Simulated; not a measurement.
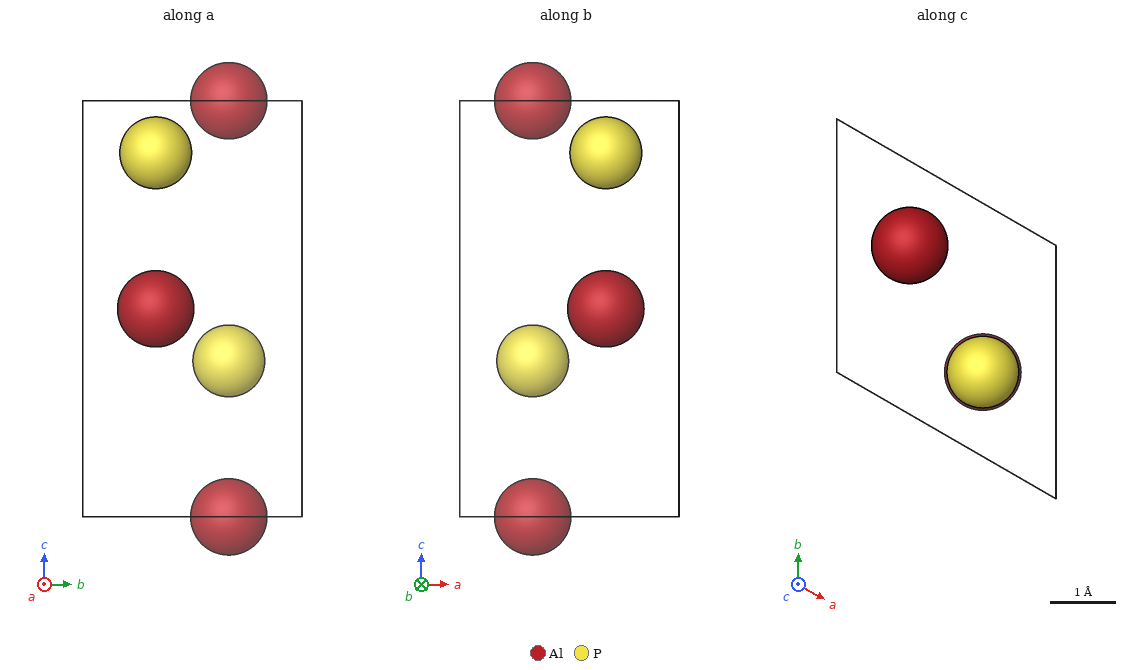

Shown here is a spheres-only view of the crystal, taken along the a axis, along the b axis and along the c axis. Lines trace the edges of the conventional unit cell.

Lattice parameters: a = 3.944 Å, b = 3.944 Å, c = 6.479 Å, α = 90.00°, β = 90.00°, γ = 120.00°. Put a along x and b in the xy plane.

Question: Reconstruct the structure as a POSCAR file.

Answer:
```
Al P
1.0
     3.944    0.000    0.000
    -1.972    3.416    0.000
     0.000    0.000    6.479
Al P
2 2
Direct
  0.3333 0.6667 0.0001
  0.6667 0.3333 0.5001
  0.3333 0.6667 0.3749
  0.6667 0.3333 0.8749
```

It goes back to a structure type filled with these elements by a generator (whether the compound takes this form wasn't checked). The cell was then strained or its atoms displaced on purpose. A calculation with the program used it as input.

Run time: the PBE single point behind this (4 atoms in its input) took 2.7 s of wall time on 2 threads of AMD EPYC 7R13 (Zen 3), with a peak memory of 0.41 GiB. The host was shared, so the time is rough. The program was a development build.
